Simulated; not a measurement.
## Electronic structure of Ta3N in real space

```yaml
crystal:
  lattice:
    - [5.67458, 0.00000, 0.00000]
    - [-2.83729, 4.91433, 0.00000]
    - [0.00000, 0.00000, 2.80212]
  atoms:
    - { symbol: Ta, position: [0.49366, 0.50634, 0.00000] }
    - { symbol: Ta, position: [0.49366, 0.98732, 0.00000] }
    - { symbol: Ta, position: [0.01268, 0.50634, 0.00000] }
    - { symbol: N, position: [0.66667, 0.33333, 0.50000] }
```

Space group P-6m2; a structure generated by program, which may or may not match a known phase.

All numbers below come from DFT PBE, scalar-relativistic, plane waves, PAW.

In a PAW calculation such maps are meaningful between the atoms, not at the nuclei.

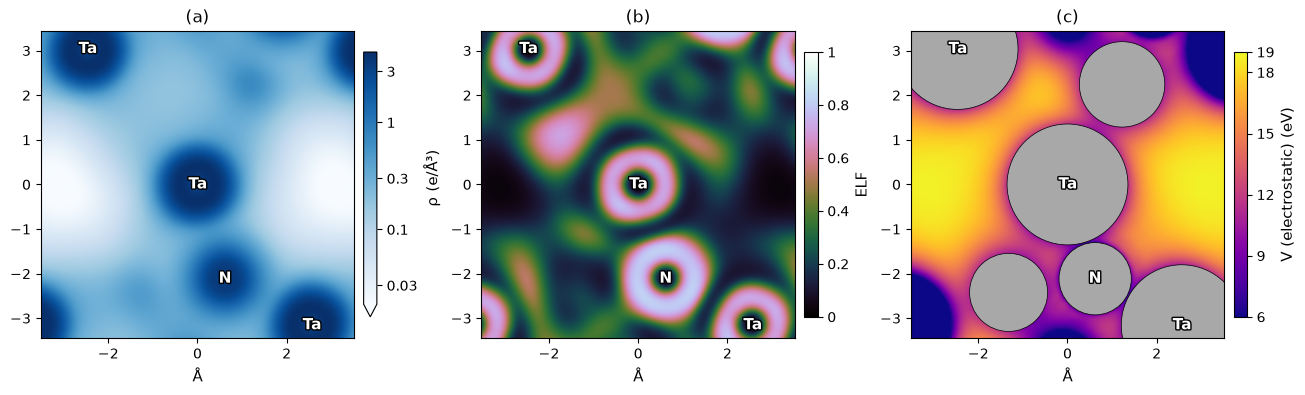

Figure 1. (a) valence charge density (pseudo); (b) electron localisation function; (c) electrostatic potential (local pseudopotential plus Hartree) felt by an electron on the (111) plane of the conventional cell. Grey discs cover the atomic cores in the potential map.

What does the map show?

Atoms in the plane: Ta and N.
Ta–N (2.20 Å): ρ is about 0.56 e/Å³ halfway; the ELF peaks at about 0.80 in the valence shell of N, 0.6 Å from its nucleus, and is about 0.15 at the midpoint (no shared electron pair shows on this line).
Between the atoms the lowest density in this plane is 0.02 e/Å³.
The ELF has a maximum of about 0.70 in the space between the atoms, 2.0 Å from four Ta atoms, on no atom or two-centre bond.
The features right at Ta lie inside the PAW spheres, where the map follows smoothed inner orbitals and isn't to be read closely.
Outside the cores the potential energy rises away from the atoms and is highest about 3.1 Å from the nearest atoms; its zero is arbitrary.

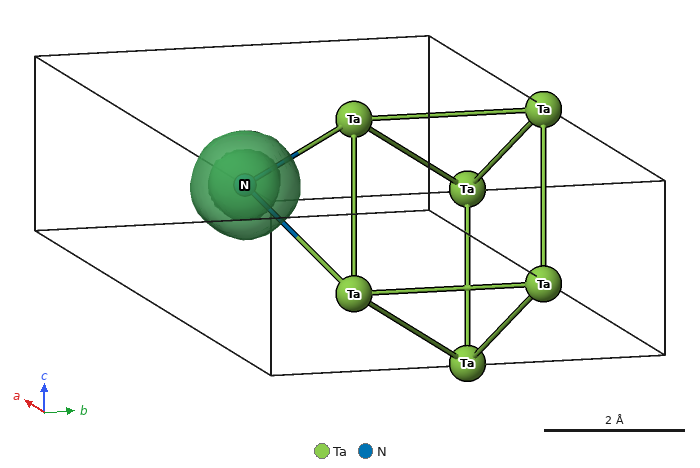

Figure 2. Isosurface of the electron localisation function at 0.75 (green), seen at an oblique angle. Only the valence region is drawn (cores and ρ < 0.01 e/Å³ removed). Sticks mark near contacts.

Where are the electrons localised?

The ELF exceeds this value in one region wrapped around N (its valence shell), counted in one cell of 4 atoms. Regions shared between cells count once. Along the contacts the grid gives the following. Ta–Ta (2.73 Å): the ELF is about 0.40 at the midpoint.

Does the calculation make it a metal, or give it a gap?

It has no gap at the Fermi level in this calculation; for some compounds with open d or f shells that is a failure of the functional, or of the magnetic order tried, and not a property.

Time and hardware: the PBE cell relaxation behind this (4 atoms in its input) took 1.9 min on one thread of Intel Xeon Platinum 8488C (Sapphire Rapids), with a peak memory of 0.59 GiB. The command was `dft run input.yaml --threads 1 --pin off --max-ram 2560MiB --backend cpu --events-out ev --progress --plain --runs-dir out`. The host was shared, so the time is rough. The program was a development build.
